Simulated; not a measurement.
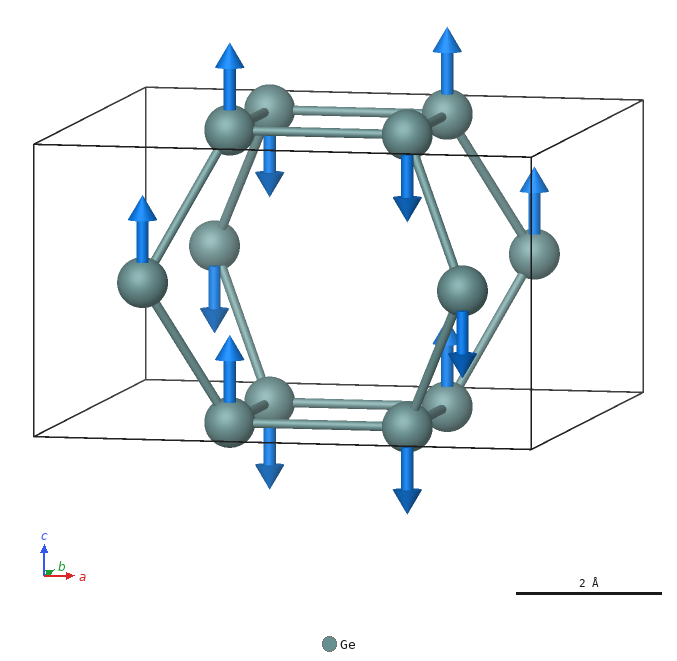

The lowest optical mode of a crystal of Ge (a generated structure), space group I4/mmm (No. 139), at the zone centre. The blue arrows are the displacements of the atoms (eigenvector over the root of the mass), of arbitrary overall length and sign. A ball-and-stick model of the conventional cell (2 times the calculation's cell), seen slightly off an axis. Lengths and directions refer to the drawn axes.

All numbers below come from DFT PBE, scalar-relativistic, plane waves, PAW. Settings: plane-wave cutoff 420 eV; k-point mesh 14 × 14 × 14; occupations fermi dirac; smearing width 0.15 eV; no spin polarisation.

The frequencies depend somewhat on the k-mesh and the smearing.

Is this crystal at a minimum with respect to the drawn distortion?

Yes: this softest mode has a real frequency, and so have all others here. That speaks for this wave vector alone: the rest of the zone wasn't checked in this run. This is the B₁u mode at 73 cm⁻¹, the lowest optical level, silent by symmetry (neither infrared- nor Raman-active). All motion is along c; atoms of one kind move against one another, with no net shift of their sublattice.

Cost: the PBE phonon run behind this took 20 min (wall time) on one thread of Intel Xeon Platinum 8259CL (Skylake/Cascade Lake), with a peak memory of 2.8 GiB. Launch command: `dft run input.yaml --threads 1 --pin off --max-ram 3072MiB --backend cpu --events-out ev --progress --plain --runs-dir out`. The host was shared, so the time is rough. The program was a development build.
